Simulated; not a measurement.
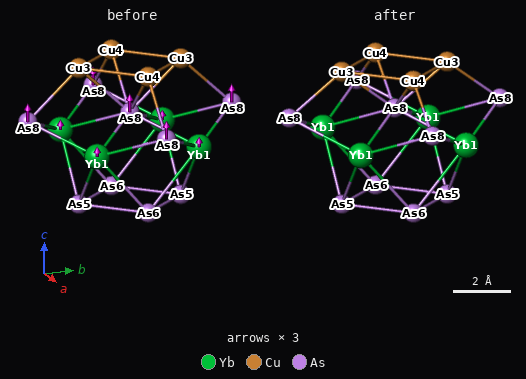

The structure of a crystal of YbCuAs₂ (a generated structure, set up in P4/nmm) (coarse preliminary run) before (left) and after (right) a relaxation, at one scale. The purple arrows give the displacements (the part carried along by the change of the cell is left out), magnified 3 times.

A ball-and-stick model of the atoms within 4.2 Å of the atom that moves most (axes of the cell of the calculation), seen slightly off an axis.

Method: DFT PBE, scalar-relativistic, plane waves, PAW.

Input
```yaml
crystal:
  lattice:
    - [3.82018755, 0.0, 0.0]
    - [0.0, 3.82018755, 0.0]
    - [0.0, 0.0, 9.9531193]
  atoms:
    - { symbol: Yb, position: [0.5, 0.0, 0.2246] }
    - { symbol: Yb, position: [0.0, 0.5, 0.7754] }
    - { symbol: Cu, position: [0.0, 0.0, 0.5] }
    - { symbol: Cu, position: [0.5, 0.5, 0.5] }
    - { symbol: As, position: [0.0, 0.0, 0.0] }
    - { symbol: As, position: [0.5, 0.5, 0.0] }
    - { symbol: As, position: [0.5, 0.0, 0.6793] }
    - { symbol: As, position: [0.0, 0.5, 0.3207] }
basis:
  ecutwfc: 420
kpoints:
  mp_grid: { grid: [6, 6, 2] }
hamiltonian:
  xc: pbe
scf:
  occupations: { method: gaussian, width: 0.1 }
output:
  forces: true
  stress: true
  eigenvalues: true
relax:
  adjacent_minimum: "off"
  f_tol: 0.05
  max_steps: 80
  cell: { stress_tol: 0.5 }
```

Command:
```bash
dft run input.yaml --threads 8 --pin off --max-ram 14336MiB --backend cpu --events-out ev --progress --plain --runs-dir out
```

Describe what moved and what it gained.

Answer. After 3 accepted moves (4 points after the start) the energy has fallen by 0.494 eV per cell of the calculation. Largest force component: 1.3 eV/Å at the start, 0.048 eV/Å at the end. Pressure: 2.26 GPa at the start and −0.02 GPa at the end. At 1 point the geometry stayed and the basis and grid were re-selected for the new cell (energy shift of 1.5 meV per cell of the calculation at most each time). The largest moves relative to the cell, 0.23 Å, are those of As7 and As8. As8 goes along +c. By element the largest moves are As 0.23 Å, Yb 0.12 Å. Cu stays in place. The volume changes by +3.9 %, with a = b 3.820 → 3.947 Å (+3.3 %), c 9.953 → 9.686 Å (−2.7 %). Among the contacts that change: Cu3–As8 2.614 → 2.484 Å, Yb1–As8 2.866 → 2.976 Å, Yb1–As5 2.940 → 3.031 Å, As5–As6 2.701 → 2.791 Å. The space group stays P4/nmm (No. 129). The run took 16 s on 8 threads of Arm Neoverse V2 (shared host), peak memory 0.99 GiB.

Limits of the set-up: 4f states are treated without a Hubbard U.
